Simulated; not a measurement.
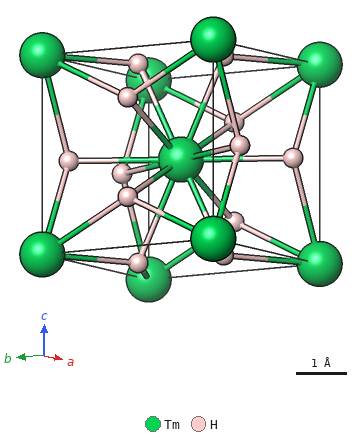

Normal modes of a crystal of TmH₃ (a generated structure), at the zone centre. Style: ball-and-stick. Shown: the cell of the calculation, from a free direction.

Level of theory: DFT PBE, scalar-relativistic, plane waves, PAW; 4f electrons in the core of a trivalent norm-conserving potential. (plane-wave cutoff 690 eV; k-point mesh 10 × 10 × 10; occupations fixed; no spin polarisation)

Frequencies are those without the non-analytic (LO–TO) term.

> List the optical modes.

The calculation's cell holds 8 atoms, so there are 21 optical modes, in 8 levels. The optical modes span 2T₂u + 2T₁u + T₁g + T₂g + A₂g + E_g. No level is unstable.

| level | symmetry | frequency (cm⁻¹) | activity |
| --- | --- | --- | --- |
| 1 | T₂u | 130 | silent |
| 2 | T₁u | 463 | infrared-active |
| 3 | T₁u | 836 | infrared-active |
| 4 | T₁g | 935 | silent |
| 5 | T₂u | 973 | silent |
| 6 | T₂g | 989 | Raman-active |
| 7 | A₂g | 1252 | silent |
| 8 | E_g | 1268 | Raman-active |

The displacement patterns (one member of each degenerate set), 6 of the levels:

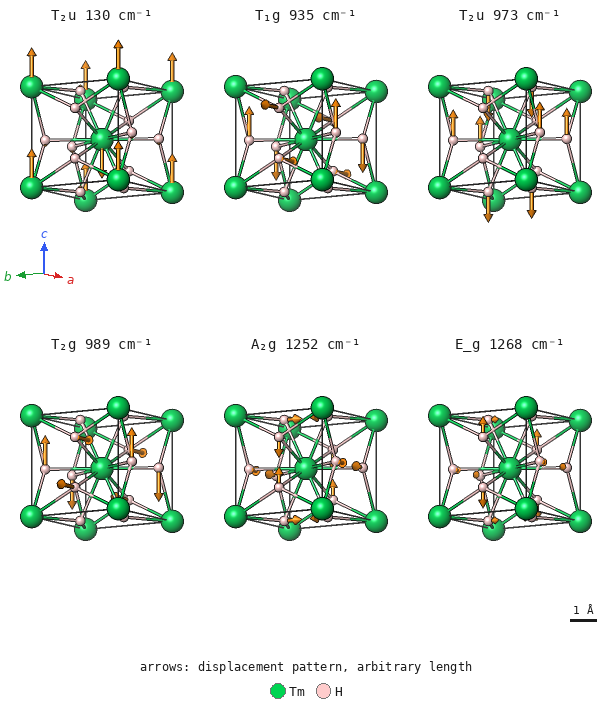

Run time: the PBE phonon run behind this took 41 min of wall time on one thread of Intel Xeon at 2.5 GHz (Skylake/Cascade Lake), with a peak memory of 1.8 GiB. Command: `dft run input.yaml --threads 1 --pin off --max-ram 2560MiB --backend cpu --events-out ev --progress --plain --runs-dir out`. The host was shared, and the program was a development build.
